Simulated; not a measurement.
TiAl$_{3}$: density-of-states calculation

The run: density-of-states calculation of TiAl$_{3}$ (disordered cell, 16 atoms in the cell). Method and program: DFT r2SCAN, scalar-relativistic, plane waves, PAW, no spin polarisation.

It belongs to a series of runs on one base structure; here: atoms packed at random at 1.00 times the crystal's volume, relaxed. Figures and captions count atoms from 1; the log counts them from 0 in places.

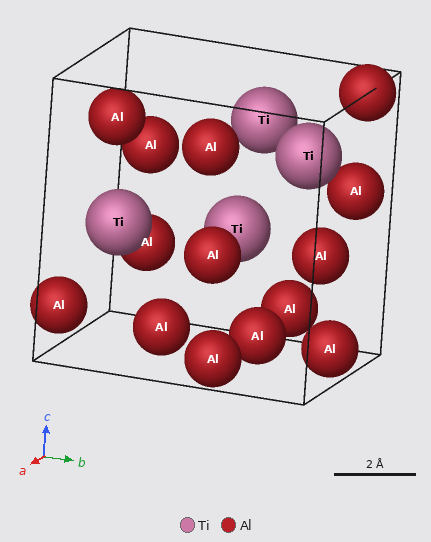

Figure 1. The structure (spheres-only view of the cell of the calculation, seen slightly off an axis). An atom can appear more than once, as a periodic image.

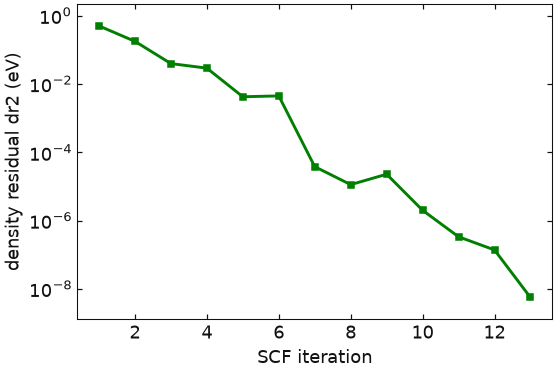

Figure 2. Convergence of the self-consistent field: density residual dr2 against the SCF iteration. The residual comes down, with one marked jump up, by a factor of about 2, at step 9.

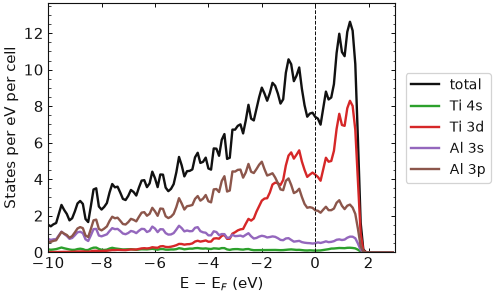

Figure 3. Density of states (projected on Löwdin-orthogonalised atomic shells), with energies from the Fermi level. There are states at the Fermi level: a metal at this level of theory.

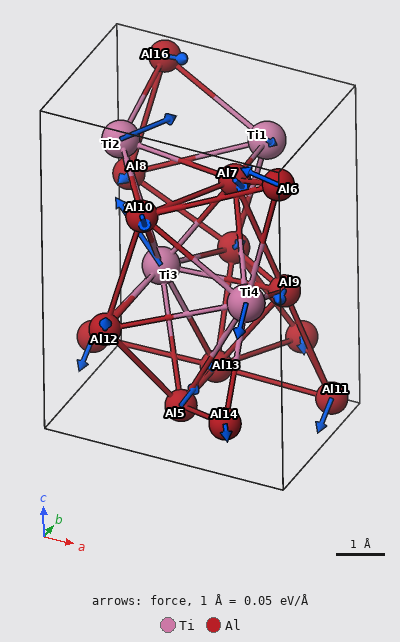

Figure 4. Forces on the atoms as blue arrows (ball-and-stick view of the cell of the calculation, seen slightly off an axis; atoms are numbered from 1 in the order of the input). The largest act on Ti3 (0.09 eV/Å); Ti2 (0.08 eV/Å); Al16 (0.06 eV/Å); Al6 (0.05 eV/Å), among others. The geometry is not a stationary point of this energy.

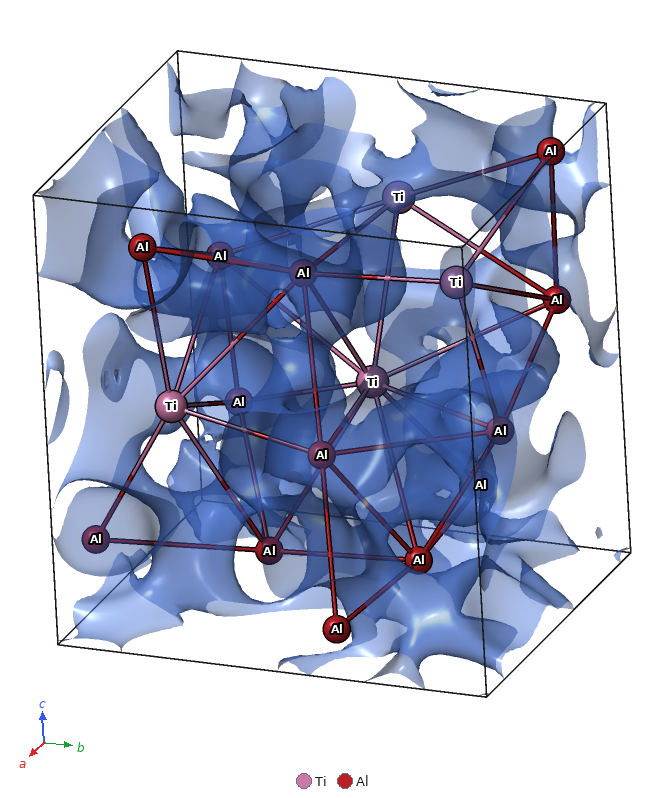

Figure 5. Isosurface of the ELF at 0.6 (blue), seen at an oblique angle. Only the valence region is drawn (cores and ρ < 0.01 e/Å³ removed). Sticks mark near contacts. The outline is the calculation cell. Values along some short contacts: Al–Al (2.54 Å): the ELF peaks at about 0.80 between the atoms (a shared electron pair). Ti–Al (2.63 Å): the ELF is about 0.40 at the midpoint (nearly free electrons, as in a simple metal). The fields are those of the smooth PAW valence density.

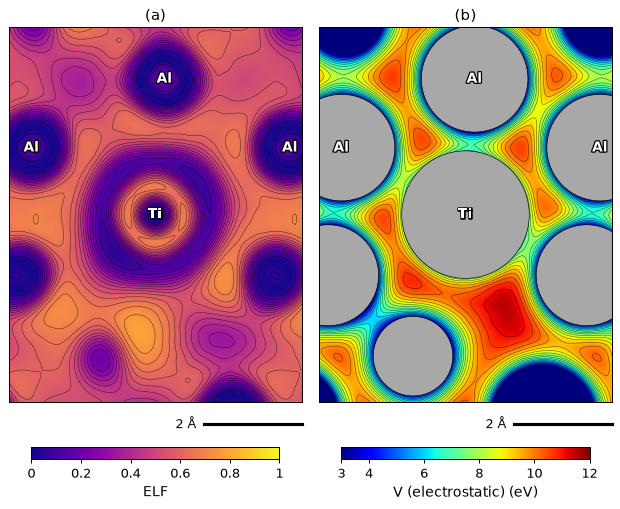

Figure 6. (a) electron localisation function; (b) electrostatic potential energy of an electron on the (010) plane of the calculation cell. Grey discs, where drawn, cover atomic cores. The section cuts through Ti and Al sites. The strong features right at Ti lie inside the PAW spheres (semicore, d or f shells) and say nothing about bonding. Outside the cores the potential energy rises away from the atoms and is highest about 1.6 Å from the nearest atoms; outside the discs it spans about 8 eV, and its zero is arbitrary.

The input that produced these results follows, with the program's output.

Input:
```yaml
crystal:
  lattice:
    - [5.226714, -0.099422, -0.664145]
    - [0.144163, 7.254583, -0.18416]
    - [-0.522473, -0.230999, 7.049375]
  atoms:
    - { symbol: Ti, position: [0.6693219375, 0.8644104955, 0.8006300926] }
    - { symbol: Ti, position: [0.1551785117, 0.5562391475, 0.7887070317] }
    - { symbol: Ti, position: [0.3258928826, 0.5320148708, 0.4305045892] }
    - { symbol: Ti, position: [0.7831222744, 0.2197305725, 0.4862406681] }
    - { symbol: Al, position: [0.4706310342, 0.3193703561, 0.0764446795] }
    - { symbol: Al, position: [0.9248510814, 0.2228395804, 0.8857094298] }
    - { symbol: Al, position: [0.6503109831, 0.4994822811, 0.7722577484] }
    - { symbol: Al, position: [0.0788970842, 0.8875593545, 0.5750419071] }
    - { symbol: Al, position: [0.8265079807, 0.5817262358, 0.4342029062] }
    - { symbol: Al, position: [0.3559827437, 0.2011609248, 0.6820925137] }
    - { symbol: Al, position: [0.9952455617, 0.6550779443, 0.1093731236] }
    - { symbol: Al, position: [0.2038998992, 0.1719028016, 0.3050765032] }
    - { symbol: Al, position: [0.5031207094, 0.6804557611, 0.1073007082] }
    - { symbol: Al, position: [0.754666249, 0.0150140262, 0.1572070702] }
    - { symbol: Al, position: [0.5133528549, 0.8924079951, 0.4240566627] }
    - { symbol: Al, position: [0.2187818597, 0.9425063306, 0.9564745172] }
basis:
  ecutwfc: 500
kpoints:
  mp_grid: { grid: [7, 5, 5] }
hamiltonian:
  xc: r2scan
scf:
  occupations: { method: gaussian, width: 0.1 }
  n_extra_bands: 8
output:
  forces: true
  stress: true
  eigenvalues: true
  populations: true
  dos:
    method: { smearing: { sigma: 0.1, scheme: gaussian } }
    projected: true
    de: 0.02
  write_density: true
  write_potential: true
  elf: true
  volumetric_format: npy
```

Command:
```bash
dft run input.yaml --threads 2 --pin off --max-ram 5120MiB --backend cpu --events-out ev --progress --plain --runs-dir out
```

Log:
```
scf.n_extra_bands = 8 over 42 filled bands (N_el = 84.0): the run solves 50 bands
Engine: dft, x86_64-unknown-linux-gnu
Pseudopotentials: kind: paw
Pseudopotential: Ti, paw, valence charge 12, recommended cutoff 500 eV (meta_gga), Ti.paw
Pseudopotential: Al, paw, valence charge 3, recommended cutoff 500 eV (meta_gga), Al.paw
Functional definition: r2SCAN
  parameter k0 = 0.174
  parameter k1 = 0.065
  parameter a1 = 4.9479
  exchange = r2scan_x(k0 = k0, k1 = k1, a1 = a1)
  correlation = r2scan_c
Crystal: 16 atoms, lattice volume = 264.670 Å³
Basis set: ecut = 500 eV, 6721 PW (Γ), exchange–correlation on 160×216×216 points (64 copies of the dense FFT grid, shifted against one another)
Bands: 50, of which v1, the nominal top of the filled ones, is band 42 counted from 1 (41 counted from 0)
Symmetry: 1 space group operations
Space group: P1 (ITA 1), of the structure as read, at distance tolerance 6.4e-5 Å
k-points: 88 of 175 (time reversal used)
Non-local potential: Ti, projectors of the file, l = 0: 3, l = 1: 2, l = 2: 3, l = 3: 1
Non-local potential: Al, projectors of the file, l = 0: 2, l = 1: 2, l = 2: 1
PAW form: soft (Blöchl's): semilocal exchange-correlation on the pseudo side does not see the compensation charge
PAW frozen core: Ti, regenerated for the run's functional (the file was generated under x = pbe(κ = 0.804, μ = 0.2195149727645171), c = pbe(β = 0.06672455060314922))
PAW frozen core: Al, regenerated for the run's functional (the file was generated under x = pbe(κ = 0.804, μ = 0.2195149727645171), c = pbe(β = 0.06672455060314922))
PAW one-centre angular grid: Ti, 590 points (default); XC on 160 Gauss nodes
PAW one-centre angular grid: Al, 302 points (default); XC on 160 Gauss nodes
Initial density: superposition of atomic densities (neutral atoms: chi_scale 0, normalization atom), corrected by the library's trained network
Initial wavefunctions: pseudopotential atomic-orbital guess
Functional: x = r2scan, c = r2scan; τ floored in thin density (d = 2e-4 eV/Å³)
SCF iter   1: F=—  HF=-16505.357302 eV  |F-HF|=—  |Δ(HF+E_count)|=         —  Δρ=1.16e-2  dr2=5.04e-1  dr2_τ=1.06e-1  ethr=1.77e-3  ⟨swp⟩=7.6  Hψ=20916  notcnv=0
preconditioner: auto → Kerker (q_TF=auto, 2.253 Å⁻¹)  [metal: Δε(μ)=0.001 eV  Ē_g=4.771 eV  σ=0.100 eV  W_gap=0.01  n_scr=52 (ndim 8)  ℏωp=16.5 eV  f_vac=0.000  D(μ)=7.29/eV (n_scr^D=50)]
SCF iter   2: F=—  HF=-16505.517493 eV  |F-HF|=—  |Δ(HF+E_count)|=   1.60e-1  Δρ=5.97e-3  dr2=1.78e-1  dr2_τ=1.52e-2  ethr=5.99e-4  ⟨swp⟩=3.0  Hψ=9505  notcnv=0  defer=135
SCF iter   3: F=—  HF=-16505.507076 eV  |F-HF|=—  |Δ(HF+E_count)|=   1.04e-2  Δρ=2.96e-3  dr2=3.97e-2  dr2_τ=9.33e-4  ethr=2.12e-4  ⟨swp⟩=2.1  Hψ=5741  notcnv=0  defer=135
SCF iter   4: F=—  HF=-16505.507544 eV  |F-HF|=—  |Δ(HF+E_count)|=   4.68e-4  Δρ=2.51e-3  dr2=2.92e-2  dr2_τ=1.04e-3  ethr=4.73e-5  ⟨swp⟩=2.0  Hψ=5679  notcnv=0  defer=135
SCF iter   5: F=—  HF=-16505.505836 eV  |F-HF|=—  |Δ(HF+E_count)|=   1.71e-3  Δρ=9.46e-4  dr2=4.24e-3  dr2_τ=4.48e-5  ethr=3.47e-5  ⟨swp⟩=1.9  Hψ=4424  notcnv=0  defer=135
SCF iter   6: F=—  HF=-16505.505808 eV  |F-HF|=—  |Δ(HF+E_count)|=   2.76e-5  Δρ=8.52e-4  dr2=4.49e-3  dr2_τ=1.37e-4  ethr=5.05e-6  ⟨swp⟩=2.0  Hψ=5304  notcnv=0  defer=135
SCF iter   7: F=—  HF=-16505.505530 eV  |F-HF|=—  |Δ(HF+E_count)|=   2.79e-4  Δρ=1.02e-4  dr2=3.80e-5  dr2_τ=8.13e-7  ethr=5.05e-6  ⟨swp⟩=2.0  Hψ=4781  notcnv=0  defer=135
SCF iter   8: F=—  HF=-16505.505602 eV  |F-HF|=—  |Δ(HF+E_count)|=   7.24e-5  Δρ=4.55e-5  dr2=1.13e-5  dr2_τ=3.39e-7  ethr=4.52e-8  ⟨swp⟩=2.0  Hψ=6446  notcnv=0  defer=135
SCF iter   9: F=—  HF=-16505.505604 eV  |F-HF|=—  |Δ(HF+E_count)|=   2.07e-6  Δρ=6.31e-5  dr2=2.28e-5  dr2_τ=7.39e-7  ethr=1.35e-8  ⟨swp⟩=2.0  Hψ=5796  notcnv=0  defer=135
SCF iter  10: F=—  HF=-16505.505603 eV  |F-HF|=—  |Δ(HF+E_count)|=   1.01e-6  Δρ=1.88e-5  dr2=2.00e-6  dr2_τ=8.57e-9  ethr=1.35e-8  ⟨swp⟩=2.0  Hψ=4947  notcnv=0  defer=135
SCF iter  11: F=—  HF=-16505.505603 eV  |F-HF|=—  |Δ(HF+E_count)|=   2.16e-7  Δρ=8.32e-6  dr2=3.35e-7  dr2_τ=1.04e-8  ethr=2.38e-9  ⟨swp⟩=2.1  Hψ=5257  notcnv=0  defer=135
SCF iter  12: F=—  HF=-16505.505603 eV  |F-HF|=—  |Δ(HF+E_count)|=   1.96e-8  Δρ=4.91e-6  dr2=1.38e-7  dr2_τ=5.21e-9  ethr=1.19e-10  ⟨swp⟩=18.5  Hψ=30910  notcnv=0
SCF iter  13: F=-16505.505603 eV  HF=-16505.505603 eV  |F-HF|=6.22e-10  |Δ(HF+E_count)|=  3.02e-10  Δρ=1.16e-6  dr2=5.58e-9  dr2_τ=2.33e-10  ethr=1.19e-10  ⟨swp⟩=9.4  Hψ=25884  notcnv=0
SCF 1 converged in 13 iterations: F = -16505.505603 eV  dr2 = 5.58e-9
  greatest PAW one-centre occupation: 1.001 electrons in one spin orbital (limit 2), on the Ti atom at site 1 (counted from 0), in its partial waves of l = 1
SCF converged after 13 iterations
Free energy (F): -16505.505603 eV
Harris-Foulkes:  -16505.505603 eV  (|F-HF|=6.22e-10)
Internal energy: -16505.468641 eV  (E = F + TS)
E sigma→0 (E₀):  -16505.487122 eV
Entropy (-TS):   -0.036962 eV (-2.310 meV/atom)
Fermi energy:    9.276095 eV
--- Per-component energies (eV) ---
  E_band       = -716.815546
  E_kinetic    = 1371.905518
  E_local      = -5281.835130  (includes V_loc(G=0)·N_el)
  E_nonlocal   = 151.853112
  E_hartree    = 2331.464649
  E_xc         = -814.316175
  E_vxc        = -906.927489  (∫ρ·V_xc dr)
  E_paw        = -9907.993180  (= ΣΔE_a)
  E_vpaw       = -765.660966  (= ΣTr[D̂ρ^β])
  E_aug_tail   = 0.000361  (compensation charges beyond the density's cutoff)
  E_vtau       = 50.920972  (kinetic-family band-sum trace: ∫τ·v_τ [+ j·A + Jᵃ·Aᵃ] dr)
  E_ewald      = -4354.812670
  E_core_change = -1.735125  (= ΣΔE_core)
  E_smearing   = -0.036962  (= −TS)
  E_closure    = -0.000000  (closes the sum)
  Σ components = -16505.505603   (vs F -16505.505603, Δ=0.00e0)
--- Forces (eV/Å), atoms counted from 1 ---
  atom   1  Ti     0.01078007     0.00759765    -0.00670304
  atom   2  Ti     0.04725321     0.06192332     0.01389297
  atom   3  Ti    -0.05632505     0.00843920     0.06676449
  atom   4  Ti    -0.00096253    -0.03231856    -0.03193439
  atom   5  Al     0.00895813     0.04175247     0.01367210
  atom   6  Al    -0.04407170     0.00523203     0.01178257
  atom   7  Al     0.00892911     0.02623748    -0.01901942
  atom   8  Al    -0.00922794    -0.01623928    -0.00938918
  atom   9  Al     0.00093042    -0.03867741    -0.00174364
  atom  10  Al     0.00055225     0.02665461    -0.02289954
  atom  11  Al    -0.00857178    -0.02350372    -0.03433652
  atom  12  Al     0.00261415    -0.01292394     0.01791700
  atom  13  Al    -0.00991762    -0.00929018    -0.00016469
  atom  14  Al     0.00593149    -0.00954517    -0.01806233
  atom  15  Al     0.01050786     0.01329266     0.00546080
  atom  16  Al     0.03261443    -0.04859870     0.01478800
  max |Σ_I F_I| component: 3.25e-5 eV/Å
--- Stress (GPa, compression-positive) ---
       -0.112893      -0.065102       0.022527
       -0.065102       0.162949      -0.038223
        0.022527      -0.038224      -0.141675
  P = ⅓ Tr σ = -0.0305 GPa (-0.305 kbar)
--- Band table (eV; the first three rows and the last of 88) ---
  k-point 0: bands = ["-49.9489", "-49.8759", "-49.8348", "-49.8022", "-25.1932", "-25.1754", "-25.1610", "-25.1398", "-25.1294", "-25.1138", "-25.0964", "-25.0834", "-25.0648", "-25.0593", "-25.0156", "-24.8785", "-1.5945", "0.9158", "1.2310", "1.6691", "2.3315", "3.4959", "3.7118", "4.1762", "4.5202", "4.9169", "5.2253", "5.8728", "6.0044", "6.2578", "6.3162", "6.7857", "7.1699", "7.3829", "7.5020", "7.6701", "7.7949", "8.0946", "8.1978", "8.6427", "8.7940", "9.0431", "9.4734", "9.6133", "9.6428", "9.8706", "9.9811", "10.5015", "10.6261", "10.7522"]
  k-point 1: bands = ["-49.9489", "-49.8759", "-49.8348", "-49.8022", "-25.1932", "-25.1754", "-25.1610", "-25.1398", "-25.1288", "-25.1137", "-25.0964", "-25.0835", "-25.0648", "-25.0593", "-25.0157", "-24.8790", "-1.4756", "0.4652", "1.2206", "1.6812", "2.9270", "3.1815", "3.4826", "4.1813", "4.5196", "5.0206", "5.5733", "6.0084", "6.2507", "6.3654", "6.5625", "6.7565", "6.9739", "7.2362", "7.4123", "7.5343", "7.8141", "8.1982", "8.2903", "8.5248", "8.7046", "8.9240", "9.1066", "9.5931", "9.7984", "10.0011", "10.0835", "10.3485", "10.4681", "10.6143"]
  k-point 2: bands = ["-49.9489", "-49.8759", "-49.8348", "-49.8022", "-25.1932", "-25.1754", "-25.1609", "-25.1398", "-25.1277", "-25.1137", "-25.0963", "-25.0838", "-25.0649", "-25.0594", "-25.0158", "-24.8799", "-1.1697", "-0.2399", "1.4079", "1.9097", "2.4394", "2.9569", "3.9676", "4.1505", "4.7218", "5.4391", "5.8927", "6.1621", "6.2238", "6.3970", "6.5556", "6.7362", "7.1388", "7.3011", "7.3937", "7.5894", "7.6507", "8.0212", "8.2162", "8.3846", "8.4940", "8.8073", "9.0485", "9.4793", "9.6009", "9.8560", "10.0198", "10.4097", "10.5210", "10.7611"]
  k-point 87: bands = ["-49.9488", "-49.8758", "-49.8349", "-49.8022", "-25.1939", "-25.1777", "-25.1617", "-25.1417", "-25.1273", "-25.1158", "-25.0937", "-25.0844", "-25.0689", "-25.0525", "-25.0169", "-24.8792", "-0.4761", "0.5589", "1.2096", "1.6993", "2.2294", "2.5186", "3.1541", "3.9332", "4.1170", "4.5279", "4.8381", "5.1013", "5.4981", "5.9847", "6.3152", "6.7787", "7.2782", "7.5822", "7.9047", "8.2446", "8.4285", "8.6438", "8.8858", "8.9682", "9.1329", "9.3107", "9.6779", "9.8158", "9.9981", "10.1467", "10.2785", "10.4095", "10.5976", "10.6967"]
--- Löwdin populations: 16 sites ---
  site symbol       q [e]
     0     Ti     11.4122
     1     Ti     11.4561
     2     Ti     11.4418
     3     Ti     11.4100
     4     Al      3.0148
     5     Al      3.0772
     6     Al      3.2674
     7     Al      3.1147
     8     Al      3.2327
     9     Al      3.1193
    10     Al      3.0568
    11     Al      3.1479
    12     Al      3.1653
    13     Al      3.0894
    14     Al      3.1879
    15     Al      3.0621
  spilling = 0.008861 (of n_electrons = 84.000000)
```

File populations.tsv:
```
# site	symbol	l	j	q
# orbitals = lowdin
# n_electrons = 84.000000
# spilling = 0.008861
0	Ti	0_3S	-	1.859270
0	Ti	0_4S	-	0.463153
0	Ti	1_3P	-	5.984564
0	Ti	2_3D	-	3.105228
1	Ti	0_3S	-	1.851913
1	Ti	0_4S	-	0.519712
1	Ti	1_3P	-	5.983483
1	Ti	2_3D	-	3.101039
2	Ti	0_3S	-	1.855677
2	Ti	0_4S	-	0.512076
2	Ti	1_3P	-	5.983633
2	Ti	2_3D	-	3.090396
3	Ti	0_3S	-	1.862878
3	Ti	0_4S	-	0.476068
3	Ti	1_3P	-	5.985310
3	Ti	2_3D	-	3.085768
4	Al	0_3S	-	0.864729
4	Al	1_3P	-	2.150026
5	Al	0_3S	-	0.874381
5	Al	1_3P	-	2.202828
6	Al	0_3S	-	0.866630
6	Al	1_3P	-	2.400782
7	Al	0_3S	-	0.851664
7	Al	1_3P	-	2.263045
8	Al	0_3S	-	0.889331
8	Al	1_3P	-	2.343345
9	Al	0_3S	-	0.830675
9	Al	1_3P	-	2.288670
10	Al	0_3S	-	0.897016
10	Al	1_3P	-	2.159825
11	Al	0_3S	-	0.888356
11	Al	1_3P	-	2.259498
12	Al	0_3S	-	0.792553
12	Al	1_3P	-	2.372785
13	Al	0_3S	-	0.882535
13	Al	1_3P	-	2.206836
14	Al	0_3S	-	0.878742
14	Al	1_3P	-	2.309127
15	Al	0_3S	-	0.818269
15	Al	1_3P	-	2.243878
```

Results in brief:

```csv
quantity,value
outcome,converged
electrons treated,84
free energy,−16505.5056 eV
Fermi energy,9.276 eV
gap on the k-point mesh,none (metallic)
pressure,−0.03 GPa
largest force (length of the vector),0.088 eV/Å
hardware,"2 threads of Intel Xeon @ 2.70GHz, 189 GiB of memory available, shared host"
wall time,3 min (CPU time 6 min)
peak memory,1.6 GiB
```
